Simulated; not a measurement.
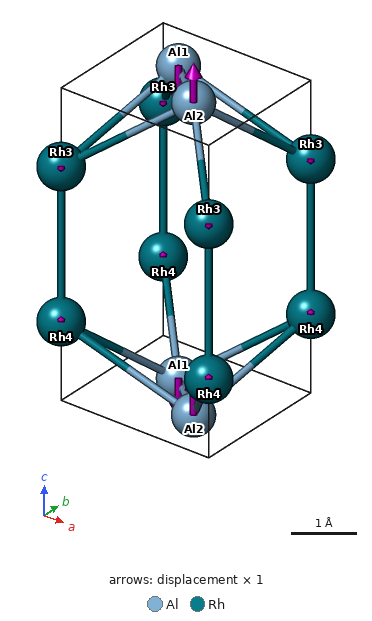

This is a relaxation of crystalline AlRh (a generated structure, set up in P-3m1) (coarse preliminary run). The starting structure is drawn; purple arrows show the displacements (the part carried along by the change of the cell is left out), at their true length.

Style: ball-and-stick. Shown: the cell of the calculation, from a free direction.

Computed with an electronic-structure code, DFT PBE, scalar-relativistic, plane waves, PAW.

Input file:
```yaml
crystal:
  lattice:
    - [3.90498029, 0.0, 0.0]
    - [-1.95249014, 3.38181213, 0.0]
    - [0.0, 0.0, 5.0694643]
  atoms:
    - { symbol: Al, position: [0.33333333, 0.66666667, 0.99319197] }
    - { symbol: Al, position: [0.66666667, 0.33333333, 0.00680803] }
    - { symbol: Rh, position: [0.0, 0.0, 0.74807825] }
    - { symbol: Rh, position: [0.0, 0.0, 0.25192175] }
basis:
  ecutwfc: 420
kpoints:
  mp_grid: { grid: [6, 6, 4] }
hamiltonian:
  xc: pbe
scf:
  occupations: { method: gaussian, width: 0.1 }
  lower_state_search: "off"
output:
  forces: true
  stress: true
  eigenvalues: true
relax:
  adjacent_minimum: "off"
  f_tol: 0.04
  max_steps: 70
  cell: { stress_tol: 0.4 }
```

Launched with:
```bash
dft run input.yaml --threads 1 --pin off --max-ram 2560MiB --backend cpu --events-out ev --progress --plain --runs-dir out
```

Question: Which element moves most?

Answer: Aluminium: up to 0.65 Å, against 0.09 Å for rhodium.

Question: What happened in the run?

Answer: The largest moves relative to the cell, 0.65 Å, are those of Al1 and Al2. Al2 goes along +c. Largest moves by element: Al 0.65 Å, Rh 0.09 Å. The volume changes by +7.9 %, with a = b 3.905 → 3.941 Å (+0.9 %), c 5.069 → 5.373 Å (+6.0 %). Among the contacts that change: Al1–Rh4 2.608 → 3.120 Å, Al1–Al2 2.256 → 2.660 Å, Rh3–Rh4 2.554 → 2.890 Å, Al1–Rh3 2.574 → 2.397 Å. Bond angles that change, for instance: Al2–Al1–Al2 119.9° → 95.6°, Al2–Al1–Rh3 152.9° → 167.2°, Rh3–Al1–Rh3 98.7° → 110.6°. The space group stays P-3m1 (No. 164). After 9 accepted moves (10 points after the start) the energy has fallen by 301 meV per atom. The largest force component goes from 2.4 to 0.024 eV/Å. The pressure goes from 13.99 to 0.01 GPa. At 1 point the geometry stayed and the basis and grid were re-selected for the new cell (energy shift of 0.8 meV per atom at most each time). Cost: 26 s on 1 thread of Intel(R) Xeon(R) Platinum 8259CL CPU @ 2.50GHz (Skylake/Cascade Lake) (shared host), peak memory 0.42 GiB.
